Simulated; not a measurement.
Hf (Im-3m, No. 229): the input geometry of an electronic-structure calculation (not necessarily at equilibrium); the starting structure was generated, so it need not be a known form of this composition.

```cif
data_structure
_symmetry_space_group_name_H-M 'Im-3m'
_symmetry_Int_Tables_number 229
_cell_length_a 3.5541
_cell_length_b 3.5541
_cell_length_c 3.5541
_cell_angle_alpha 90.000
_cell_angle_beta 90.000
_cell_angle_gamma 90.000
_cell_volume 44.89
loop_
_atom_site_label
_atom_site_type_symbol
_atom_site_symmetry_multiplicity
_atom_site_Wyckoff_symbol
_atom_site_fract_x
_atom_site_fract_y
_atom_site_fract_z
_atom_site_occupancy
Hf1 Hf 2 a 0.00000 0.00000 0.00000 1
```

Question: What will a projected-potential map along [110] show? Computed as the sum of neutral-atom potentials (tabulated electron scattering factors, B = 0.8 Å²) projected along the beam and smoothed by 0.25 Å; brighter is more positive. The display is stretched by a gamma of 0.7; percentages refer to the linear signal.

Answer: The columns repeat on a rectangular net of 1.78 × 2.51 Å (plane group p2mm). All columns are alike (Hf). The shortest distance between visible columns is 1.78 Å in projection. Along the beam the structure repeats every 5.03 Å (by the cell; the image doesn't show it).

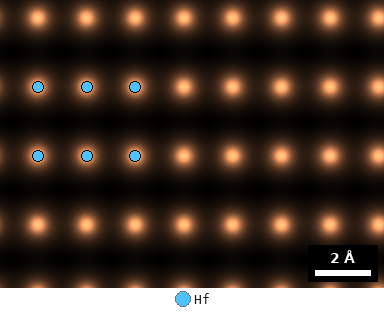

The simulated image, with the columns of the model marked in one corner.

Question: What mean inner potential do neutral atoms give for this crystal?

Answer: About 28 V (the sum of the forward scattering factors over the cell volume; bonding usually lowers the true value).

The PBE single point behind this took 0.29 s on 4 threads (processor not recorded). The program was a development build.
